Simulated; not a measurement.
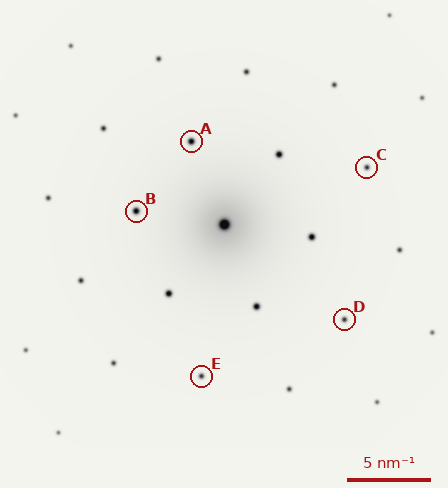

Kinematic zone-axis pattern, calculated for 120 keV electrons with B = 0.3 Å². The zone axis points towards the electron source and the pattern is seen from the source side.

Pt, space group Pm-3m (No. 221), a = 2.64 Å. Structure: the end point of a relaxation with DFT, RPBE, plane waves (420 eV) with PAW, scalar-relativistic; the starting structure was generated, so it need not be a known form of this composition.

| atom | site | symmetry | x | y | z |
| --- | --- | --- | --- | --- | --- |
| Pt | 1a | m-3m | 0.0000 | 0.0000 | 0.0000 |

Spot A is indexed -1 0 1 and spot B 0 -1 1.

What are the indices of the remaining marked spots?

C = A − 2B = -1 2 -1 (d = 1.079 Å). D = −A − B = 1 1 -2 (d = 1.079 Å). E = −2A + B = 2 -1 -1 (d = 1.079 Å).

Which zone axis is this?

The cross product of A and B is parallel to [111]; every spot obeys hu + kv + lw = 0.

What are the spacings of A and B and the angle between them?

d(A) = 1.869 Å, d(B) = 1.869 Å, and the angle is 60.0°.

The RPBE relaxation behind this took 5.5 s of wall time on 2 threads (processor not recorded). The program was a development build.
